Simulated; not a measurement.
# W: geometry relaxation

- system: W (Pm-3m, 1 atom in the cell)
- method: DFT, PBE, PAW with the program's default frozen-core files, scalar-relativistic, no spin polarisation

The structure was built on a prototype by a generator; it need not be a known phase. Its volume is 0.74 times that of the source entry. It belongs to a series of runs on one base structure; here: sc relaxed under pressure, PAW files. Figures and captions count atoms from 1; the log counts them from 0 in places.

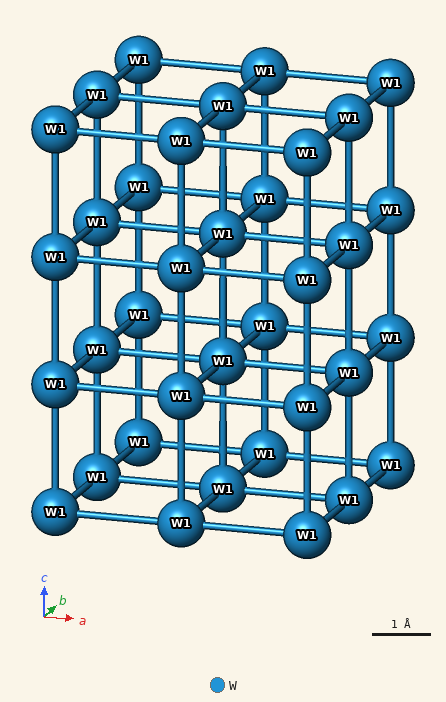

**Figure 1.** The starting structure (ball-and-stick view of the cell of the calculation, repeated 2 × 2 × 3, seen slightly off an axis; atoms are numbered from 1 in the order of the input). Near neighbours in the crystal (not all of them lie inside the picture): W has 6 W at 2.30 Å.

## Results in brief

- outcome: converged
- space group (tolerance 0.01 Å): Pm-3m (221)
- electrons treated: 14
- free energy: −10380.8442 eV
- Fermi energy: 29.575 eV
- pressure: 189.99 GPa
- final volume: 12.37 Å³
- largest force (length of the vector) at the end: under 0.001 eV/Å
- final cell: a = 2.313 Å, b = 2.313 Å, c = 2.313 Å, α = 90.00°, β = 90.00°, γ = 90.00°
- hardware: 1 thread of AMD EPYC (Zen 5), 64 GiB of memory available, shared host
- wall time: 3.5 s
- peak memory: 0.36 GiB

## Remarks

Spin–orbit coupling is left out, which matters for W. The cell was relaxed to the target pressure of the input; what is minimised is then the enthalpy E + pV.

## Input
```yaml
crystal:
  lattice:
    - [2.2990591928, 0.0, 0.0]
    - [0.0, 2.2990591928, 0.0]
    - [0.0, 0.0, 2.2990591928]
  atoms:
    - { symbol: W, position: [0.0, 0.0, 0.0] }
kpoints:
  mp_grid: { grid: [16, 16, 16] }
scf:
  occupations: { method: fermi_dirac, width: 0.1 }
hamiltonian:
  xc: pbe
  pseudopotentials: { kind: paw }
output:
  forces: true
  stress: true
  eigenvalues: true
  write_density: true
  write_potential: true
  elf: true
  volumetric_format: npy
relax:
  f_tol: 0.005
  max_steps: 40
  cell: { p_target: 190.0, stress_tol: 0.095 }
```

Launch command:
```bash
dft run input.yaml --threads 1 --pin off --max-ram 3584MiB --backend cpu --events-out ev --progress --plain --runs-dir out
```

## Output
```
Engine: dft, x86_64-unknown-linux-gnu
Pseudopotentials: kind: paw
Pseudopotential: W, paw, valence charge 14, recommended cutoff 420 eV (normal), W.paw
Functional definition: PBE
  parameter kappa = 0.804
  parameter beta = 0.06672455060314922
  exchange = pbe_x(kappa = kappa, mu = beta*pi^2/3)
  correlation = pbe_c(beta = beta)
Crystal: 1 atoms, lattice volume = 12.152 Å³
Basis set: ecut = 420 eV, 251 PW (Γ), exchange–correlation on 32×32×32 points (8 copies of the dense FFT grid, shifted against one another)
Bands: 11, of which v1, the nominal top of the filled ones, is band 7 counted from 1 (6 counted from 0)
Symmetry: 48 space group operations
Space group: Pm-3m (ITA 221), of the structure as read, at distance tolerance 2.3e-5 Å
k-points: 165 of 4096
Non-local potential: W, projectors of the file, l = 0: 3, l = 1: 2, l = 2: 2, l = 3: 1
PAW form: soft (Blöchl's): semilocal exchange-correlation on the pseudo side does not see the compensation charge
PAW one-centre angular grid: W, 590 points (default); XC on 64 Gauss nodes
Initial density: superposition of atomic densities (neutral atoms: chi_scale 0, normalization atom), corrected by the library's trained network
Initial wavefunctions: pseudopotential atomic-orbital guess
Functional: x = pbe(κ = 0.804, μ = 0.2195149727645171), c = pbe(β = 0.06672455060314922)
SCF iter   1: F=—  HF=-10380.573139 eV  |F-HF|=—  |Δ(HF+E_count)|=         —  Δρ=1.90e-2  dr2=1.22e-2  ethr=1.77e-3  ⟨swp⟩=5.0  Hψ=10181  notcnv=0
preconditioner: auto → none  [metal: Δε(μ)=0.021 eV  Ē_g=11.685 eV  σ=0.100 eV  W_gap=0.05  n_scr=6 (ndim 8)  ℏωp=26.1 eV  f_vac=0.000  D(μ)=1.05/eV (n_scr^D=18)  sad-step TF]
SCF iter   2: F=—  HF=-10380.574013 eV  |F-HF|=—  |Δ(HF+E_count)|=   8.74e-4  Δρ=1.13e-2  dr2=4.45e-3  ethr=8.71e-5  ⟨swp⟩=1.0  Hψ=3135  notcnv=0
SCF iter   3: F=—  HF=-10380.574753 eV  |F-HF|=—  |Δ(HF+E_count)|=   7.40e-4  Δρ=4.82e-4  dr2=1.15e-5  ethr=3.18e-5  ⟨swp⟩=1.0  Hψ=1815  notcnv=0
SCF iter   4: F=—  HF=-10380.574734 eV  |F-HF|=—  |Δ(HF+E_count)|=   1.91e-5  Δρ=1.79e-4  dr2=3.62e-6  ethr=8.18e-8  ⟨swp⟩=2.1  Hψ=2810  notcnv=0
iter 5 did not close the SCF: its close was put off for the readings that it lacked (scf_convergence_deferred on its scf_iter line)
SCF iter   5: F=-10380.574732 eV  HF=-10380.574732 eV  |F-HF|=9.90e-9  |Δ(HF+E_count)|=   1.71e-6  Δρ=2.06e-5  dr2=2.44e-8  ethr=2.59e-8  ⟨swp⟩=2.5  Hψ=2867  notcnv=0
SCF iter   6: F=-10380.574732 eV  HF=-10380.574732 eV  |F-HF|=1.64e-10  |Δ(HF+E_count)|=   3.15e-9  Δρ=3.27e-6  dr2=3.23e-10  ethr=1.75e-10  ⟨swp⟩=5.8  Hψ=9680  notcnv=0
SCF 1 converged in 6 iterations: F = -10380.574732 eV  dr2 = 3.23e-10
  greatest PAW one-centre occupation: 0.999 electrons in one spin orbital (limit 2), on the W atom at site 0 (counted from 0), in its partial waves of l = 0
relax step   1: F+E_penalty+E_count = -10380.57473230 eV  Δ(F+E_penalty+E_count) = +0.000e0 eV  max|allowed force component| = 0.000e0 eV/Å  Δτ_max = 0.0000 Å  P = +205.483 GPa  Ω = 12.152 Å³  (6 SCF iters, dr2 threshold 1.00e-7 eV, accepted)
Crystal: 1 atoms, lattice volume = 12.719 Å³
Initial density: handed on by an earlier stage of this run
Initial wavefunctions: those handed on with the density
iter 1 solved again at ethr=6.83e-6 eV; its pass at ethr=3.10e-3 eV (dr2=9.57e-4 eV) is discarded
SCF iter   1: F=—  HF=-10381.232278 eV  |F-HF|=—  |Δ(HF+E_count)|=         —  Δρ=2.93e-3  dr2=9.13e-4  ethr=6.83e-6  ⟨swp⟩=1.2  Hψ=12520  notcnv=0
preconditioner: auto → none  [metal: Δε(μ)=0.017 eV  Ē_g=11.190 eV  σ=0.100 eV  W_gap=0.04  n_scr=6 (ndim 8)  ℏωp=25.5 eV  f_vac=0.000  D(μ)=1.07/eV (n_scr^D=18)]
SCF iter   2: F=—  HF=-10381.232165 eV  |F-HF|=—  |Δ(HF+E_count)|=   1.13e-4  Δρ=1.19e-3  dr2=8.67e-5  ethr=6.52e-6  ⟨swp⟩=2.4  Hψ=2417  notcnv=0
SCF iter   3: F=—  HF=-10381.232187 eV  |F-HF|=—  |Δ(HF+E_count)|=   2.20e-5  Δρ=2.10e-4  dr2=2.12e-6  ethr=6.19e-7  ⟨swp⟩=1.9  Hψ=2528  notcnv=0
SCF iter   4: F=-10381.232191 eV  HF=-10381.232191 eV  |F-HF|=3.01e-8  |Δ(HF+E_count)|=   3.26e-6  Δρ=2.22e-5  dr2=1.70e-8  ethr=7.14e-10  ⟨swp⟩=7.6  Hψ=11919  notcnv=0
SCF 2 converged in 4 iterations: F = -10381.232191 eV  dr2 = 1.70e-8
relax step   2: F+E_penalty+E_count = -10381.23219071 eV  Δ(F+E_penalty+E_count) = -6.575e-1 eV  max|allowed force component| = 0.000e0 eV/Å  Δτ_max = 0.0000 Å  P = +167.505 GPa  Ω = 12.719 Å³  energy of the carried Pulay correction = -4.884e-4 eV  (4 SCF iters, dr2 threshold 1.00e-7 eV, rejected (line search))
Crystal: 1 atoms, lattice volume = 12.377 Å³
iter 1 solved again at ethr=2.13e-6 eV; its pass at ethr=3.10e-3 eV (dr2=2.98e-4 eV) is discarded
SCF iter   1: F=—  HF=-10380.851768 eV  |F-HF|=—  |Δ(HF+E_count)|=         —  Δρ=1.73e-3  dr2=3.02e-4  ethr=2.13e-6  ⟨swp⟩=1.3  Hψ=12641  notcnv=0
preconditioner: auto → none  [metal: Δε(μ)=0.042 eV  Ē_g=11.489 eV  σ=0.100 eV  W_gap=0.10  n_scr=6 (ndim 8)  ℏωp=25.9 eV  f_vac=0.000  D(μ)=1.07/eV (n_scr^D=18)]
SCF iter   2: F=—  HF=-10380.851730 eV  |F-HF|=—  |Δ(HF+E_count)|=   3.82e-5  Δρ=6.98e-4  dr2=2.83e-5  ethr=2.13e-6  ⟨swp⟩=2.5  Hψ=2458  notcnv=0
SCF iter   3: F=—  HF=-10380.851719 eV  |F-HF|=—  |Δ(HF+E_count)|=   1.16e-5  Δρ=1.23e-4  dr2=6.75e-7  ethr=2.02e-7  ⟨swp⟩=2.0  Hψ=2555  notcnv=0
SCF iter   4: F=—  HF=-10380.851721 eV  |F-HF|=—  |Δ(HF+E_count)|=   2.83e-6  Δρ=1.27e-5  dr2=5.26e-9  ethr=4.82e-9  ⟨swp⟩=2.4  Hψ=2665  notcnv=0
SCF iter   5: F=-10380.851721 eV  HF=-10380.851721 eV  |F-HF|=1.82e-12  |Δ(HF+E_count)|=   9.29e-9  Δρ=6.29e-7  dr2=1.39e-11  ethr=1.00e-12  ⟨swp⟩=5.6  Hψ=9081  notcnv=0
SCF 3 converged in 5 iterations: F = -10380.851721 eV  dr2 = 1.39e-11
relax step   3: F+E_penalty+E_count = -10380.85172135 eV  Δ(F+E_penalty+E_count) = -2.770e-1 eV  max|allowed force component| = 0.000e0 eV/Å  Δτ_max = 0.0000 Å  P = +189.548 GPa  Ω = 12.377 Å³  energy of the carried Pulay correction = -1.964e-4 eV  (5 SCF iters, accepted)
Crystal: 1 atoms, lattice volume = 12.371 Å³
iter 1 solved again at ethr=1.26e-9 eV; its pass at ethr=3.10e-3 eV (dr2=1.77e-7 eV) is discarded
SCF iter   1: F=—  HF=-10380.844050 eV  |F-HF|=—  |Δ(HF+E_count)|=         —  Δρ=3.41e-5  dr2=1.18e-7  ethr=1.26e-9  ⟨swp⟩=2.0  Hψ=12074  notcnv=0
preconditioner: auto → none  [metal: Δε(μ)=0.041 eV  Ē_g=11.496 eV  σ=0.100 eV  W_gap=0.10  n_scr=6 (ndim 8)  ℏωp=25.9 eV  f_vac=0.000  D(μ)=1.07/eV (n_scr^D=18)]
SCF iter   2: F=-10380.844027 eV  HF=-10380.844027 eV  |F-HF|=5.19e-9  |Δ(HF+E_count)|=   2.29e-5  Δρ=1.37e-5  dr2=1.13e-8  ethr=7.14e-10  ⟨swp⟩=6.1  Hψ=9942  notcnv=0
SCF 4 converged in 2 iterations: F = -10380.844027 eV  dr2 = 1.13e-8
relax step   4: F+E_penalty+E_count = -10380.84402720 eV  Δ(F+E_penalty+E_count) = +7.694e-3 eV  max|allowed force component| = 0.000e0 eV/Å  Δτ_max = 0.0000 Å  P = +189.992 GPa  Ω = 12.371 Å³  energy of the carried Pulay correction = -1.908e-4 eV  (2 SCF iters, dr2 threshold 1.00e-7 eV, accepted)
Initial wavefunctions: pseudopotential atomic-orbital guess (no wavefunctions were taken with the density)
iter 1 solved again at ethr=3.03e-8 eV; its pass at ethr=3.10e-3 eV (dr2=4.25e-6 eV) is discarded
SCF iter   1: F=—  HF=-10380.844249 eV  |F-HF|=—  |Δ(HF+E_count)|=         —  Δρ=6.39e-5  dr2=8.58e-8  ethr=3.03e-8  ⟨swp⟩=3.1  Hψ=15275  notcnv=0
SCF iter   2: F=—  HF=-10380.844226 eV  |F-HF|=—  |Δ(HF+E_count)|=   2.32e-5  Δρ=3.07e-5  dr2=1.81e-8  ethr=6.13e-10  ⟨swp⟩=1.9  Hψ=2199  notcnv=0
SCF iter   3: F=—  HF=-10380.844226 eV  |F-HF|=—  |Δ(HF+E_count)|=   3.75e-9  Δρ=1.76e-6  dr2=8.55e-11  ethr=1.29e-10  ⟨swp⟩=2.0  Hψ=2910  notcnv=0
SCF iter   4: F=-10380.844226 eV  HF=-10380.844226 eV  |F-HF|=0.00e0  |Δ(HF+E_count)|=  5.46e-11  Δρ=2.09e-7  dr2=2.61e-12  ethr=1.00e-12  ⟨swp⟩=6.5  Hψ=7885  notcnv=0
SCF 5 converged in 4 iterations: F = -10380.844226 eV  dr2 = 2.61e-12
relax step   5: F+E_penalty+E_count = -10380.84422605 eV  Δ(F+E_penalty+E_count) = -1.988e-4 eV  max|allowed force component| = 0.000e0 eV/Å  Δτ_max = 0.0000 Å  P = +189.990 GPa  Ω = 12.371 Å³  stress off target by 1.02e-2 GPa  SCF on the basis re-selected at this cell (its energy is not comparable with the rows above)  (4 SCF iters)
```

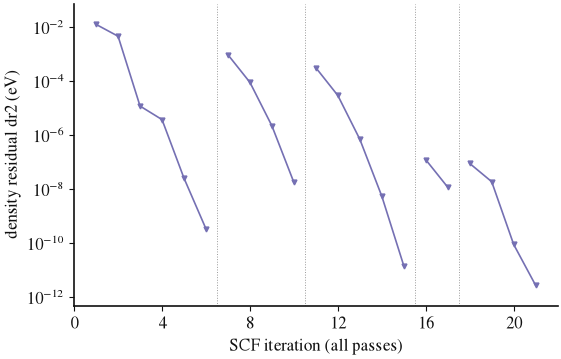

**Figure 2.** Convergence of the self-consistent field: density residual dr2 against the SCF iteration. The dotted lines part the SCF passes of the relaxation: geometry steps, rejected trials and re-solves on a re-selected basis. The 5 passes take 2 to 6 iterations each, 21 in all.

```
basis re-selected at this cell: Δ(F+E_penalty+E_count) = -1.988e-4 eV, ΔP = -0.002 GPa vs the last step (what re-selecting the basis moved, of the pressure what is left beyond the Pulay correction that the steps carried, after the strain that the cell walked since its last selection, with what the two solves' SCF thresholds leave and, on support functions, any second-order correction that the steps lacked; it is no measure of the basis error at this ecutwfc). This SCF's stress stands 1.02e-2 GPa from its target on what of the cell is left free (relax.cell.stress_tol is 9.50e-2 GPa) and its largest allowed force component is 0.00e0 eV/Å (relax.f_tol is 5.00e-3 eV/Å): within both
SCF converged after 4 iterations
Free energy (F): -10380.844226 eV
Harris-Foulkes:  -10380.844226 eV  (|F-HF|=0.00e0)
Internal energy: -10380.811436 eV  (E = F + TS)
E sigma→0 (E₀):  -10380.827831 eV
Entropy (-TS):   -0.032790 eV (-32.790 meV/atom)
Fermi energy:    29.575000 eV
--- Per-component energies (eV) ---
  E_band       = 11.485571
  E_kinetic    = 470.744123
  E_local      = -486.836130  (includes V_loc(G=0)·N_el)
  E_nonlocal   = 7.129588
  E_hartree    = 197.472403
  E_xc         = -272.381669
  E_vxc        = -246.099269  (∫ρ·V_xc dr)
  E_paw        = -8565.715751  (= ΣΔE_a)
  E_vpaw       = -128.397449  (= ΣTr[D̂ρ^β])
  E_aug_tail   = -0.000059  (compensation charges beyond the density's cutoff)
  E_ewald      = -1731.223940
  E_smearing   = -0.032790  (= −TS)
  E_closure    = 0.000000  (closes the sum)
  Σ components = -10380.844226   (vs F -10380.844226, Δ=0.00e0)
--- Forces (eV/Å), atoms counted from 1 ---
  atom   1  W      0.00000000     0.00000000    -0.00000000
  max |Σ_I F_I| component: 9.24e-33 eV/Å
--- Stress (GPa, compression-positive) ---
      189.989777       0.000000       0.000000
        0.000000     189.989777       0.000000
        0.000000       0.000000     189.989777
  P = ⅓ Tr σ = 189.9898 GPa (1899.898 kbar)
--- Band table (eV; the first three rows and the last of 165) ---
  k-point 0: bands = ["-44.6349", "-7.1843", "-7.1843", "-7.1843", "19.1628", "22.6146", "22.6146", "37.3962", "37.3962", "37.3962", "48.1072"]
  k-point 1: bands = ["-44.6188", "-7.3612", "-7.1701", "-7.1701", "19.3647", "22.6673", "22.8897", "36.9541", "36.9541", "37.4250", "47.2239"]
  k-point 2: bands = ["-44.5726", "-7.8473", "-7.1294", "-7.1294", "19.8830", "22.8202", "23.7316", "35.8675", "35.8675", "37.5080", "45.3973"]
  k-point 164: bands = ["-43.3685", "-9.8586", "-9.8586", "-9.8586", "22.7975", "22.7975", "22.7975", "35.6831", "42.6600", "42.6600", "48.3701"]
--- Relaxed structure (4 steps of the walk, 3 accepted, 1 SCFs on fresh bases) ---
  F+E_penalty+E_count = -10380.84422605 eV   max|allowed force component| = 0.000e0 eV/Å   (the final SCF, on the basis selected at the relaxed cell)
  cell:  # Å, volume = 12.3705 Å³
    - [2.3127543082949766, -2.0061770254033706e-36, 1.0030885127016853e-36]
    - [-2.0061770254033706e-36, 2.3127543082949766, -1.6049416203226965e-35]
    - [1.0030885127016853e-36, -1.6049416203226965e-35, 2.3127543082949766]
  atoms:
    - { symbol: W, position: [0.0, 0.0, 0.0] }
```

## File rho_z.tsv
```
# z_ang	rho[e/angstrom^3]
# format = dft-planar-average/11
# lattice	2.312754308	-0.000000000	0.000000000
# lattice	-0.000000000	2.312754308	-0.000000000
# lattice	0.000000000	-0.000000000	2.312754308
# sites	1
# site	74	0.000000000	0.000000000	0.000000000
0.000000	2.019454e0
0.144547	1.957799e0
0.289094	1.756233e0
0.433641	1.420161e0
0.578189	1.035779e0
0.722736	7.169873e-1
0.867283	5.203852e-1
1.011830	4.319380e-1
1.156377	4.095230e-1
1.300924	4.319380e-1
1.445471	5.203852e-1
1.590019	7.169873e-1
1.734566	1.035779e0
1.879113	1.420161e0
2.023660	1.756233e0
2.168207	1.957799e0
```

## Trajectory as extended XYZ (Å, eV, eV/Å), 5 frames, from step=1 to step=5
```
1
Lattice="2.2991 0.0000 0.0000 0.0000 2.2991 0.0000 0.0000 0.0000 2.2991" Properties=species:S:1:pos:R:3:forces:R:3 step=1 energy=-10380.57473 pressure_GPa=205.48
W     0.0000    0.0000    0.0000    0.0000   0.0000   0.0000
1
Lattice="2.3343 0.0000 0.0000 0.0000 2.3343 0.0000 0.0000 0.0000 2.3343" Properties=species:S:1:pos:R:3:forces:R:3 step=2 energy=-10381.23219 pressure_GPa=167.50 accepted=F
W     0.0000    0.0000    0.0000    0.0000   0.0000   0.0000
1
Lattice="2.3132 0.0000 0.0000 0.0000 2.3132 0.0000 0.0000 0.0000 2.3132" Properties=species:S:1:pos:R:3:forces:R:3 step=3 energy=-10380.85172 pressure_GPa=189.55
W     0.0000    0.0000    0.0000    0.0000   0.0000   0.0000
1
Lattice="2.3128 0.0000 0.0000 0.0000 2.3128 0.0000 0.0000 0.0000 2.3128" Properties=species:S:1:pos:R:3:forces:R:3 step=4 energy=-10380.84403 pressure_GPa=189.99
W     0.0000    0.0000    0.0000    0.0000   0.0000   0.0000
1
Lattice="2.3128 0.0000 0.0000 0.0000 2.3128 0.0000 0.0000 0.0000 2.3128" Properties=species:S:1:pos:R:3:forces:R:3 step=5 energy=-10380.84423 pressure_GPa=189.99
W     0.0000    0.0000    0.0000    0.0000   0.0000   0.0000
```

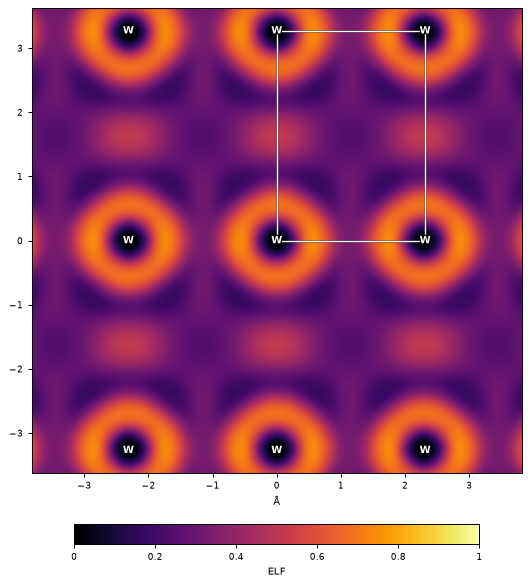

**Figure 3.** ELF on the (110) plane of the conventional cell. Atoms in the plane: W. W–W (2.31 Å): the ELF is about 0.35 at the midpoint; no shared electron pair. The strong features right at W lie inside the PAW spheres (semicore, d or f shells) and say nothing about bonding. The fields are those of the smooth PAW valence density.

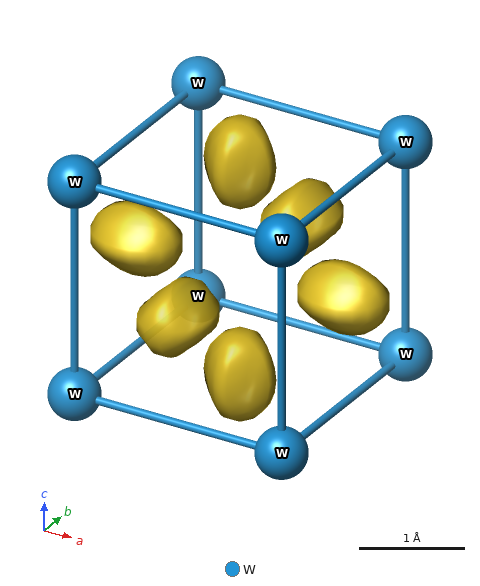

**Figure 4.** Isosurface of the electron localisation function at 0.4 (yellow), seen at an oblique angle. Only the valence region is drawn (cores and ρ < 0.01 e/Å³ removed). Sticks mark near contacts. The outline is the cell set on symmetry axes. Values along some short contacts: W–W (2.31 Å): the ELF is about 0.35 at the midpoint; no shared electron pair.
